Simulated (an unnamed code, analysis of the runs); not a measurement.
# Twisting the rings, from 4,4'-bipyridine, rings twisted by 0 degrees, between Au (111) faces with adatoms, part 2 of 3

Aim: how does the conductance follow the angle between the two rings?

unnamed code; DFT PBE, plane waves, PAW; transmission of a junction between electrodes.

So far, conductance of the junction (G₀): step 2 (the open system, twist 0 degree) 0.0162.

## (4) Transmission between the leads, twist 20 degree

This step: DFT PBE, plane waves, PAW; transmission of a junction between electrodes (unnamed code).

One ring is turned to 20°, with its anchor, and the junction is built anew at the same bond lengths.

The input, input.yaml:

```yaml
crystal:
  lattice:
    - [8.8246926292, 0.0, 0.0]
    - [4.4123463146, 7.6424079975, 0.0]
    - [0.0, 0.0, 32.8176030934]
  atoms:
    - { symbol: Au, position: [0.722222222, 0.722222222, 0.0] }
    - { symbol: Au, position: [0.722222222, 0.055555556, 0.0] }
    - { symbol: Au, position: [0.722222222, 0.388888889, 0.0] }
    - { symbol: Au, position: [0.055555556, 0.722222222, 0.0] }
    - { symbol: Au, position: [0.055555556, 0.055555556, 0.0] }
    - { symbol: Au, position: [0.055555556, 0.388888889, 0.0] }
    - { symbol: Au, position: [0.388888889, 0.722222222, 0.0] }
    - { symbol: Au, position: [0.388888889, 0.055555556, 0.0] }
    - { symbol: Au, position: [0.388888889, 0.388888889, 0.0] }
    - { symbol: Au, position: [0.833333333, 0.833333333, 0.073185635] }
    - { symbol: Au, position: [0.833333333, 0.166666667, 0.073185635] }
    - { symbol: Au, position: [0.833333333, 0.5, 0.073185635] }
    - { symbol: Au, position: [0.166666667, 0.833333333, 0.073185635] }
    - { symbol: Au, position: [0.166666667, 0.166666667, 0.073185635] }
    - { symbol: Au, position: [0.166666667, 0.5, 0.073185635] }
    - { symbol: Au, position: [0.5, 0.833333333, 0.073185635] }
    - { symbol: Au, position: [0.5, 0.166666667, 0.073185635] }
    - { symbol: Au, position: [0.5, 0.5, 0.073185635] }
    - { symbol: Au, position: [0.944444444, 0.944444444, 0.14637127] }
    - { symbol: Au, position: [0.944444444, 0.277777778, 0.14637127] }
    - { symbol: Au, position: [0.944444444, 0.611111111, 0.14637127] }
    - { symbol: Au, position: [0.277777778, 0.944444444, 0.14637127] }
    - { symbol: Au, position: [0.277777778, 0.277777778, 0.14637127] }
    - { symbol: Au, position: [0.277777778, 0.611111111, 0.14637127] }
    - { symbol: Au, position: [0.611111111, 0.944444444, 0.14637127] }
    - { symbol: Au, position: [0.611111111, 0.277777778, 0.14637127] }
    - { symbol: Au, position: [0.611111111, 0.611111111, 0.14637127] }
    - { symbol: Au, position: [0.055555556, 0.055555556, 0.219556905] }
    - { symbol: Au, position: [0.055555556, 0.388888889, 0.219556905] }
    - { symbol: Au, position: [0.055555556, 0.722222222, 0.219556905] }
[... 7 lines left out ...]
    - { symbol: "N", position: [0.500000293, 0.499997921, 0.355110763] }
    - { symbol: C, position: [0.350070338, 0.5686276, 0.376711723] }
    - { symbol: C, position: [0.343455738, 0.571436483, 0.418929586] }
    - { symbol: C, position: [0.50000066, 0.499995825, 0.441003037] }
    - { symbol: C, position: [0.656545376, 0.42855593, 0.41892952] }
    - { symbol: C, position: [0.649930299, 0.431366975, 0.376711659] }
    - { symbol: C, position: [0.500000767, 0.499995906, 0.48581133] }
    - { symbol: C, position: [0.644499924, 0.480343048, 0.50788476] }
    - { symbol: C, position: [0.638289409, 0.481414967, 0.550102621] }
    - { symbol: "N", position: [0.500000441, 0.499997923, 0.571703602] }
    - { symbol: C, position: [0.361711794, 0.518579545, 0.55010273] }
    - { symbol: C, position: [0.355501555, 0.519649458, 0.50788487] }
    - { symbol: H, position: [0.231054333, 0.623538658, 0.358655349] }
    - { symbol: H, position: [0.21757853, 0.630255297, 0.434198281] }
    - { symbol: H, position: [0.782422714, 0.369736654, 0.434198119] }
    - { symbol: H, position: [0.768946188, 0.376457184, 0.358655207] }
    - { symbol: H, position: [0.760003823, 0.466121684, 0.492616095] }
    - { symbol: H, position: [0.74784864, 0.467160971, 0.568158984] }
    - { symbol: H, position: [0.252152369, 0.532834589, 0.568159232] }
    - { symbol: H, position: [0.239997759, 0.533870115, 0.492616298] }
[... 29 lines left out ...]
    - { symbol: Au, position: [0.611111111, 0.944444444, 0.926814365] }
    - { symbol: Au, position: [0.611111111, 0.277777778, 0.926814365] }
    - { symbol: Au, position: [0.944444444, 0.611111111, 0.926814365] }
    - { symbol: Au, position: [0.944444444, 0.944444444, 0.926814365] }
    - { symbol: Au, position: [0.944444444, 0.277777778, 0.926814365] }
    - { symbol: Au, position: [0.277777778, 0.611111111, 0.926814365] }
    - { symbol: Au, position: [0.277777778, 0.944444444, 0.926814365] }
    - { symbol: Au, position: [0.277777778, 0.277777778, 0.926814365] }
kpoints:
  mp_grid: { grid: [4, 4, 1] }
scf:
  occupations: { method: fermi_dirac, width: 0.1 }
hamiltonian:
  xc: pbe
output:
  transmission: { leads: [[85, 0]], e_range: [-0.7, 0.7], de: 0.035, kmesh: [4, 4] }
  dos: { projected: true, e_range: [-5, 4] }
  write_potential: true
  write_density: true
  volumetric_format: npy
```

Command:

```bash
$ dft run input.yaml --threads 16 --pin off --max-ram 61440MiB --backend cuda --events-out ev --progress --plain --runs-dir out
```

Numbers of over 12 decimals in the logs are rounded to 6 here.

What it wrote:

```text
[...]
Crystal: 94 atoms, lattice volume = 2213.282 Å³
Basis set: ecut = 420 eV, 43267 PW (Γ)
Bands: 879, of which v1, the nominal top of the filled ones, is band 732 counted from 1 (731 counted from 0)
Symmetry: 1 space group operations
[...]
k-points: 10 of 16 (time reversal used)
[...]
transmission: 450 of 500 steps passed
[...]
SCF converged after 11 iterations
[...]
--- Transmission ---
  basis      : 595 plane waves across, 50 finite elements along
  points     : 10, standing for a mesh of 4 x 4
  on the GPU : 10 of these points
[...]
filled         : 1.2 meV over the level at which it is neutral
    channels       : 7.687500e0 a spin
[...]
junction   : crystal 0 to crystal 0, -0.50 to 29.91 Å
    transmission   : 1.116685e-2 a spin
[...]
resistance     : 6.0797e-1 Ω µm² beyond half of each lead's own
```

It took 2.9 min on 1 × NVIDIA GB200 with 16 threads of Arm Neoverse V2, shared host; peak memory 18 GiB; 21 min of CPU time.

Table of transmission, one spin by energy, zero at the Fermi level:

```tsv
energy (eV)	transmission, one spin
-0.700	7.2e-4
-0.630	8.2e-4
-0.525	0.00113
-0.455	0.00137
-0.385	0.00143
-0.280	0.00200
-0.210	0.00271
-0.140	0.00392
-0.035	0.00813
0.000	0.0112
0.035	0.0162
0.140	0.0983
0.210	0.918
0.280	0.111
0.385	0.0195
0.455	0.0107
0.525	0.00706
0.630	0.00456
0.700	0.00371
```

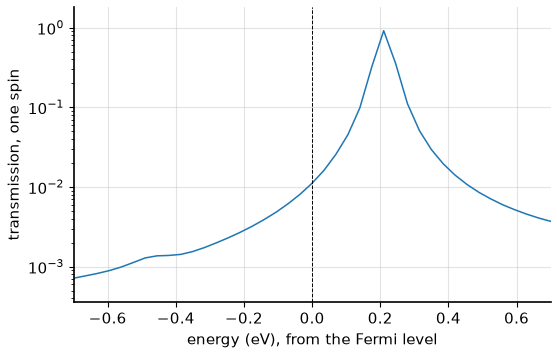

Transmission, one spin, plotted against energy.

The conductance is 0.0143 G₀; the transmission at the nearest energy alone would give 0.0112 G₀, so T(E) varies within the thermal window. The conductance is 0.88 times that of the last run that gave one. The lead's Hamiltonian steps by 22.6 meV, which the program lets pass, though it counts in the error estimate. The largest term of the program's error estimate is 213 %, from the steps of its leads' Hamiltonians or their offsets.

## (5) Landauer integrals

This step: Landauer integrals over the computed T(E), interpolated linearly between its energies (analysis of the runs above).

The thermopower is -123 μV/K. The Lorenz ratio is 1.86, where the Wiedemann-Franz law gives 1. These values rest on a semilocal level alignment and on the mesh across the current. Moving the level by up to 0.1 eV either way gives -167 to -61 μV/K.

## (6) The open system, twist 40 degree

This step: DFT PBE, plane waves, PAW; transmission of a junction between electrodes (unnamed code).

One ring is turned to 40°, with its anchor, and the junction is built anew at the same bond lengths.

Changes to input.yaml since step 4:

```diff
@@ -4,3 +4,3 @@
     - [4.4123463146, 7.6424079975, 0.0]
-    - [0.0, 0.0, 32.8176030934]
+    - [0.0, 0.0, 32.8176030935]
   atoms:
@@ -37,22 +37,22 @@
 [... 7 lines left out ...]
-    - { symbol: "N", position: [0.500000293, 0.499997921, 0.355110763] }
-    - { symbol: C, position: [0.350070338, 0.5686276, 0.376711723] }
-    - { symbol: C, position: [0.343455738, 0.571436483, 0.418929586] }
-    - { symbol: C, position: [0.50000066, 0.499995825, 0.441003037] }
-    - { symbol: C, position: [0.656545376, 0.42855593, 0.41892952] }
-    - { symbol: C, position: [0.649930299, 0.431366975, 0.376711659] }
-    - { symbol: C, position: [0.500000767, 0.499995906, 0.48581133] }
-    - { symbol: C, position: [0.644499924, 0.480343048, 0.50788476] }
-    - { symbol: C, position: [0.638289409, 0.481414967, 0.550102621] }
-    - { symbol: "N", position: [0.500000441, 0.499997923, 0.571703602] }
-    - { symbol: C, position: [0.361711794, 0.518579545, 0.55010273] }
-    - { symbol: C, position: [0.355501555, 0.519649458, 0.50788487] }
-    - { symbol: H, position: [0.231054333, 0.623538658, 0.358655349] }
-    - { symbol: H, position: [0.21757853, 0.630255297, 0.434198281] }
-    - { symbol: H, position: [0.782422714, 0.369736654, 0.434198119] }
-    - { symbol: H, position: [0.768946188, 0.376457184, 0.358655207] }
-    - { symbol: H, position: [0.760003823, 0.466121684, 0.492616095] }
-    - { symbol: H, position: [0.74784864, 0.467160971, 0.568158984] }
-    - { symbol: H, position: [0.252152369, 0.532834589, 0.568159232] }
-    - { symbol: H, position: [0.239997759, 0.533870115, 0.492616298] }
+    - { symbol: "N", position: [0.500000526, 0.499997907, 0.355110763] }
+    - { symbol: C, position: [0.350070646, 0.568627581, 0.376711752] }
+    - { symbol: C, position: [0.343456192, 0.571436455, 0.418929616] }
+    - { symbol: C, position: [0.50000119, 0.499995791, 0.441003037] }
+    - { symbol: C, position: [0.65654583, 0.428555901, 0.41892949] }
+    - { symbol: C, position: [0.649930607, 0.431366955, 0.376711631] }
+    - { symbol: C, position: [0.500001452, 0.499995863, 0.48581133] }
+    - { symbol: C, position: [0.615014282, 0.534714601, 0.507884723] }
+    - { symbol: C, position: [0.609981537, 0.533480759, 0.550102586] }
+    - { symbol: "N", position: [0.500000825, 0.499997908, 0.571703602] }
+    - { symbol: C, position: [0.390020671, 0.466513726, 0.550102765] }
+    - { symbol: C, position: [0.384988518, 0.465277831, 0.507884907] }
+    - { symbol: H, position: [0.231054579, 0.623538642, 0.358655401] }
+    - { symbol: H, position: [0.217579037, 0.630255265, 0.434198335] }
+    - { symbol: H, position: [0.782423221, 0.369736622, 0.434198065] }
+    - { symbol: H, position: [0.768946434, 0.376457169, 0.358655156] }
+    - { symbol: H, position: [0.7063608, 0.564158736, 0.492616029] }
+    - { symbol: H, position: [0.696928807, 0.560540006, 0.568158922] }
+    - { symbol: H, position: [0.303073015, 0.439455543, 0.568159294] }
+    - { symbol: H, position: [0.29364221, 0.435832976, 0.492616363] }
 [... 29 lines left out ...]
```

What it wrote:

```text
[...]
Crystal: 94 atoms, lattice volume = 2213.282 Å³
Basis set: ecut = 420 eV, 43267 PW (Γ)
Bands: 879, of which v1, the nominal top of the filled ones, is band 732 counted from 1 (731 counted from 0)
Symmetry: 1 space group operations
[...]
k-points: 10 of 16 (time reversal used)
[...]
transmission: 450 of 500 steps passed
[...]
SCF converged after 11 iterations
[...]
--- Transmission ---
  basis      : 595 plane waves across, 50 finite elements along
  points     : 10, standing for a mesh of 4 x 4
  on the GPU : 10 of these points
[...]
filled         : 1.0 meV over the level at which it is neutral
    channels       : 7.687500e0 a spin
[...]
junction   : crystal 0 to crystal 0, -0.50 to 29.91 Å
    transmission   : 8.189488e-3 a spin
[...]
resistance     : 8.7123e-1 Ω µm² beyond half of each lead's own
```

Run time: 2.8 min. Hardware: 1 × NVIDIA GB200 with 16 threads; peak memory 18 GiB; 21 min of CPU time.

Table of transmission, one spin by energy, zero at the Fermi level:

```tsv
energy (eV)	transmission, one spin
-0.700	4.7e-4
-0.630	5.4e-4
-0.525	7.2e-4
-0.455	8.6e-4
-0.385	0.00101
-0.280	0.00148
-0.210	0.00203
-0.140	0.00296
-0.035	0.00606
0.000	0.00819
0.035	0.0116
0.140	0.0541
0.210	0.505
0.245	0.819
0.280	0.228
0.385	0.0266
0.455	0.0137
0.525	0.00881
0.630	0.00568
0.700	0.00468
```

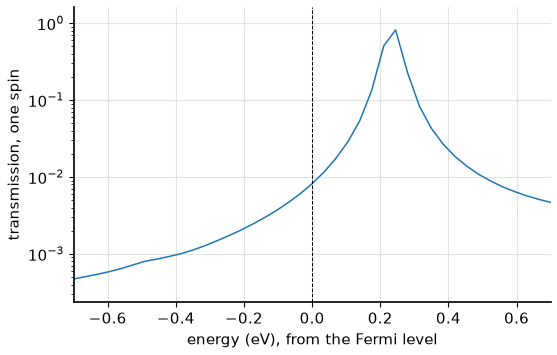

Transmission, one spin, plotted against energy.

The conductance is 0.00998 G₀; the transmission at the nearest energy alone would give 0.00819 G₀, so T(E) varies within the thermal window. The conductance is 0.70 times that of the last run that gave one. The lead's Hamiltonian steps by 22.6 meV, which the program lets pass, though it counts in the error estimate. The largest term of the program's error estimate is 120 %, from the steps of its leads' Hamiltonians or their offsets.

## (7) Conductance and thermopower from T(E)

This step: Landauer integrals over the computed T(E), interpolated linearly between its energies (analysis of the runs above).

The thermopower is -108 μV/K. The Lorenz ratio is 1.79, where the Wiedemann-Franz law gives 1. These values rest on a semilocal level alignment and on the mesh across the current. Moving the level by up to 0.1 eV either way gives -176 to -57 μV/K.

## (8) Transmission, twist 60 degree

This step: DFT PBE, plane waves, PAW; transmission of a junction between electrodes (unnamed code).

One ring is turned to 60°, with its anchor, and the junction is built anew at the same bond lengths.

Changes to input.yaml since step 6:

```diff
@@ -37,22 +37,22 @@
 [... 7 lines left out ...]
-    - { symbol: "N", position: [0.500000526, 0.499997907, 0.355110763] }
-    - { symbol: C, position: [0.350070646, 0.568627581, 0.376711752] }
-    - { symbol: C, position: [0.343456192, 0.571436455, 0.418929616] }
-    - { symbol: C, position: [0.50000119, 0.499995791, 0.441003037] }
-    - { symbol: C, position: [0.65654583, 0.428555901, 0.41892949] }
-    - { symbol: C, position: [0.649930607, 0.431366955, 0.376711631] }
-    - { symbol: C, position: [0.500001452, 0.499995863, 0.48581133] }
-    - { symbol: C, position: [0.615014282, 0.534714601, 0.507884723] }
-    - { symbol: C, position: [0.609981537, 0.533480759, 0.550102586] }
-    - { symbol: "N", position: [0.500000825, 0.499997908, 0.571703602] }
-    - { symbol: C, position: [0.390020671, 0.466513726, 0.550102765] }
-    - { symbol: C, position: [0.384988518, 0.465277831, 0.507884907] }
-    - { symbol: H, position: [0.231054579, 0.623538642, 0.358655401] }
-    - { symbol: H, position: [0.217579037, 0.630255265, 0.434198335] }
-    - { symbol: H, position: [0.782423221, 0.369736622, 0.434198065] }
-    - { symbol: H, position: [0.768946434, 0.376457169, 0.358655156] }
-    - { symbol: H, position: [0.7063608, 0.564158736, 0.492616029] }
-    - { symbol: H, position: [0.696928807, 0.560540006, 0.568158922] }
-    - { symbol: H, position: [0.303073015, 0.439455543, 0.568159294] }
-    - { symbol: H, position: [0.29364221, 0.435832976, 0.492616363] }
+    - { symbol: "N", position: [0.500000705, 0.499997982, 0.355110763] }
+    - { symbol: C, position: [0.350070882, 0.56862768, 0.376711775] }
+    - { symbol: C, position: [0.34345654, 0.571436602, 0.418929639] }
+    - { symbol: C, position: [0.500001597, 0.499995963, 0.441003037] }
+    - { symbol: C, position: [0.656546178, 0.428556048, 0.418929466] }
+    - { symbol: C, position: [0.649930843, 0.431367055, 0.376711608] }
+    - { symbol: C, position: [0.500001977, 0.499996085, 0.48581133] }
+    - { symbol: C, position: [0.571656233, 0.584898859, 0.507884696] }
+    - { symbol: C, position: [0.568408278, 0.581508141, 0.55010256] }
+    - { symbol: "N", position: [0.500001115, 0.499998041, 0.571703602] }
+    - { symbol: C, position: [0.431594686, 0.418486711, 0.550102791] }
+    - { symbol: C, position: [0.428347577, 0.415094009, 0.507884934] }
+    - { symbol: H, position: [0.231054767, 0.623538722, 0.358655441] }
+    - { symbol: H, position: [0.217579426, 0.630255429, 0.434198377] }
+    - { symbol: H, position: [0.782423609, 0.369736786, 0.434198023] }
+    - { symbol: H, position: [0.768946622, 0.376457249, 0.358655115] }
+    - { symbol: H, position: [0.627827633, 0.654457073, 0.49261598] }
+    - { symbol: H, position: [0.622256461, 0.646616914, 0.568158875] }
+    - { symbol: H, position: [0.377745969, 0.353378943, 0.568159341] }
+    - { symbol: H, position: [0.372176471, 0.345535103, 0.492616412] }
 [... 29 lines left out ...]
```

What it wrote:

```text
[...]
Crystal: 94 atoms, lattice volume = 2213.282 Å³
Basis set: ecut = 420 eV, 43267 PW (Γ)
Bands: 879, of which v1, the nominal top of the filled ones, is band 732 counted from 1 (731 counted from 0)
Symmetry: 1 space group operations
[...]
k-points: 10 of 16 (time reversal used)
[...]
transmission: 450 of 500 steps passed
[...]
SCF converged after 14 iterations
[...]
--- Transmission ---
  basis      : 595 plane waves across, 50 finite elements along
  points     : 10, standing for a mesh of 4 x 4
  on the GPU : 10 of these points
[...]
filled         : 0.8 meV over the level at which it is neutral
    channels       : 7.687500e0 a spin
[...]
junction   : crystal 0 to crystal 0, -0.50 to 29.91 Å
    transmission   : 4.574551e-3 a spin
[...]
resistance     : 1.6532e0 Ω µm² beyond half of each lead's own
```

Run time: 3 min. Hardware: 1 × NVIDIA GB200 with 16 threads; peak memory 18 GiB.

Transmission, one spin against energy, zero at the Fermi level:

```tsv
energy (eV)	transmission, one spin
-0.700	2.5e-4
-0.630	2.9e-4
-0.525	3.7e-4
-0.455	4.5e-4
-0.385	5.7e-4
-0.280	8.5e-4
-0.210	0.00119
-0.140	0.00173
-0.035	0.00346
0.000	0.00458
0.035	0.00626
0.140	0.0222
0.210	0.102
0.280	0.874
0.385	0.0500
0.455	0.0221
0.525	0.0138
0.630	0.00950
0.700	0.00860
```

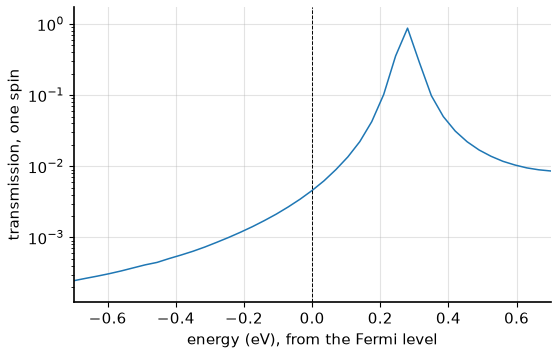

Transmission, one spin against energy.

The conductance is 0.00526 G₀. The conductance is 0.53 times that of the last run that gave one. The lead's Hamiltonian steps by 22.5 meV, which the program lets pass, though it counts in the error estimate. The largest term of the program's error estimate is 61 %, from the steps of its leads' Hamiltonians or their offsets.

## (9) Conductance and thermopower from T(E)

This step: Landauer integrals over the computed T(E), interpolated linearly between its energies (analysis of the runs above).

T(E) held rigid; rough near sharp steps of T(E). Conductance at 300 K against shift of the leads' level:

```tsv
shift of the leads' level (eV)	conductance at 300 K (G₀)
-0.200	0.00130
-0.150	0.00173
-0.100	0.00237
-0.050	0.00344
0.000	0.00537
0.050	0.00949
0.100	0.0204
0.150	0.0559
0.200	0.169
0.250	0.379
0.300	0.401
0.350	0.194
```

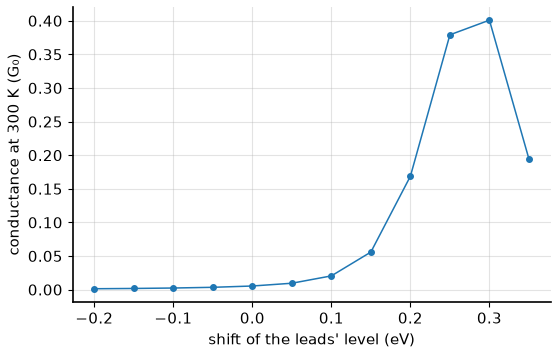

Conductance at 300 K, plotted against shift of the leads' level.

The thermopower is -87.7 μV/K. The Lorenz ratio is 1.60, where the Wiedemann-Franz law gives 1. These values rest on a semilocal level alignment and on the mesh across the current. Moving the level by up to 0.1 eV either way gives -168 to -53 μV/K.

(Part 2 of 3 ends here.)

[Logs are printed without paths, hosts, clocks, repeated set-up lines and the standing remarks that a program may print on its own settings, such as how far it seeks lower states.]

[Hosts, paths, dates, database ids (printed as entryN), source tags and the programs' standing remarks are cut or masked in the printed files.]
